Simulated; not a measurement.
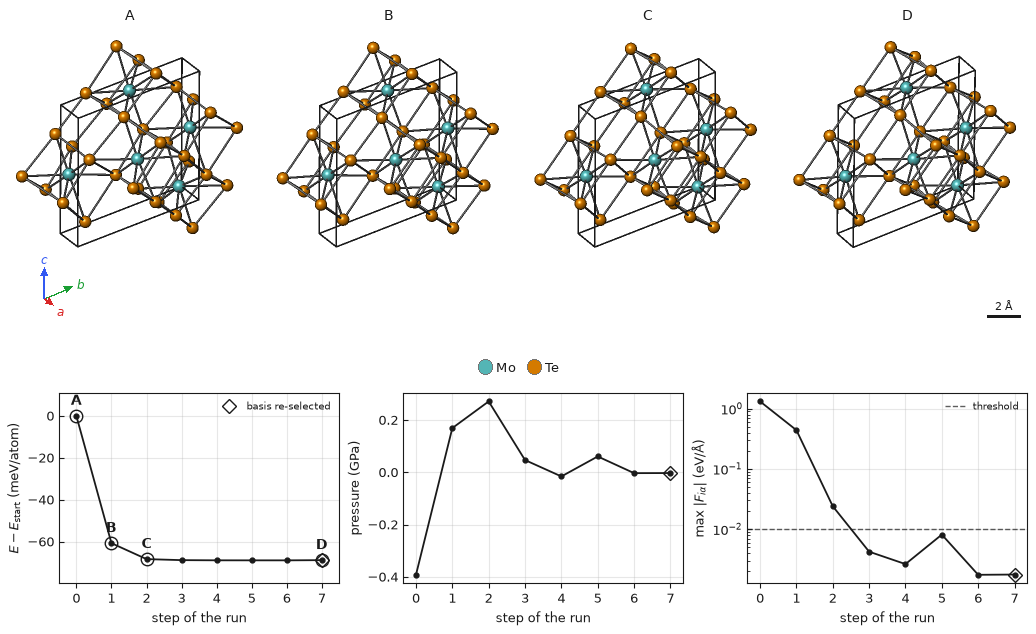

Frames of a relaxation of a crystal of Te2Mo (built on the fluorite type), marked on the history of the run. The picture is a ball-and-stick view of the cell of the calculation, reduced to other axes, seen slightly off an axis. Lengths and directions refer to the drawn axes.

Case: shaken.

The calculation used an electronic-structure code, DFT, PBEsol, plane waves, PAW. Settings: plane-wave cutoff 420 eV; k-point mesh 6 × 6 × 6; occupations fermi dirac; smearing width 0.05 eV; no spin polarisation; cell and atoms relaxed; force threshold 0.01 eV/Å; at most 120 steps.

Question: What happens along the run?

Answer: The atom that moves furthest relative to the cell is a Te atom (0.31 Å along [1 1 0]). Largest moves by element: Te 0.31 Å, Mo 0.14 Å. The drawn cell changes as follows: a 4.681 → 4.598 Å (−1.8 %), b 8.087 → 8.102 Å (+0.2 %), c 8.109 → 8.103 Å (−0.1 %), α 70.5° → 69.8°, β 88.8° → 90.0°, γ 87.9° → 90.0°; the volume changes by −2.0 %. Some distances before and after: Te–Te 3.682 → 3.275 Å, Mo–Te 3.227 → 2.922 Å, Mo–Te 2.644 → 2.916 Å, Mo–Te 2.674 → 2.922 Å. The space group (tolerance 0.01 Å) goes from P1 (No. 1) to Pmmn (No. 59). Over 6 accepted moves (7 points after the start) the energy falls by 68.8 meV per atom. The largest force component goes from 1.3 to 0.0018 eV/Å. Pressure: −0.39 GPa at the start and 0.00 GPa at the end. The SCF was repeated once at an unchanged geometry on a basis and grid sized afresh for the cell, which shifted the energy by 0.1 meV per atom at most. Cost: 4.3 min on 1 × NVIDIA H100 80GB HBM3 with 2 threads of AMD EPYC 7R13 Processor (Zen 3), on a shared host, peak memory 1.5 GiB. Energy changes below include the shifts from bases selected anew. From step 0 to 1: a Te atom moves most (0.19 Å), volume −2.3 %, energy −60.7 meV per atom. From step 1 to 2: Te atoms move most (0.11 Å), volume −0.1 %, energy −7.6 meV per atom. From step 2 to 7: a Te atom moves most (0.04 Å), volume +0.4 %, energy −0.5 meV per atom.

```tsv
step	E − E(0), meV/atom	largest force component, eV/Å	pressure, GPa	volume, Å³/atom	note
0	0.00	1.3217	-0.39	24.099	
1	-60.73	0.4409	0.17	23.554	
2	-68.34	0.0241	0.27	23.519	
3	-68.83	0.0042	0.05	23.588	
4	-68.91	0.0026	-0.02	23.606	
5	-68.93	0.0081	0.06	23.594	
6	-68.93	0.0018	0.00	23.608	
7	-68.83	0.0018	0.00	23.608	same geometry, new basis
```
